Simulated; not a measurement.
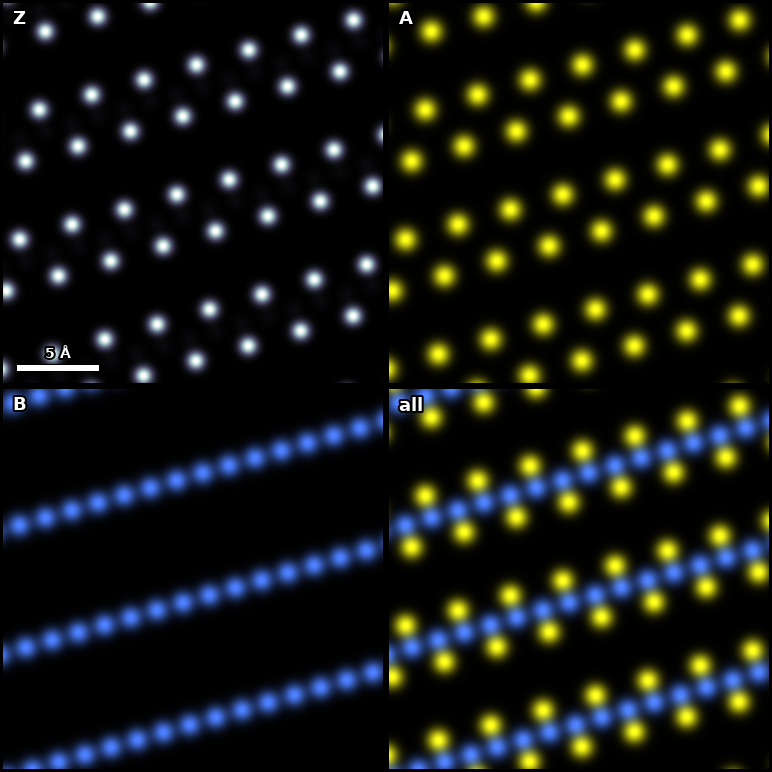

BAs (P4/nmm, No. 129) along [100]. Panel Z: Simulation: incoherent imaging, intensity Z^1.7 per atom, probe width 0.87 Å, thin sample. The other panels are simulated element maps (the number of atoms of one element along the beam, blurred by 1.1 Å; each on its own scale, no channelling); the last overlays them. Atomic positions: the end point of a relaxation with DFT PBE, scalar-relativistic, plane waves, PAW; the starting structure was generated, so it need not be a known form of this composition.

```yaml
crystal:
  lattice:
    - [3.32198, 0.00000, 0.00000]
    - [0.00000, 3.32198, 0.00000]
    - [0.00000, 0.00000, 7.27895]
  atoms:
    - { symbol: B, position: [0.50000, 0.50000, 0.00000] }
    - { symbol: B, position: [0.00000, 0.00000, 0.00000] }
    - { symbol: As, position: [0.00000, 0.50000, 0.19131] }
    - { symbol: As, position: [0.50000, 0.00000, 0.80869] }
```

> Which element does each lettered map show?

A: As, B: B. The projected cell (3.32 × 7.28 Å, 90°) holds 4 columns: 2 of B and 2 of As. No column is shared by two of the mapped elements.

Cost: the PBE cell relaxation behind this (4 atoms in its input) took 3.1 min of wall time on one thread of Arm Neoverse V1, with a peak memory of 0.53 GiB. The command was `dft run input.yaml --threads 1 --pin off --max-ram 2048MiB --backend cpu --events-out ev --progress --plain --runs-dir out`. The host was shared with other jobs. The program was a development build.
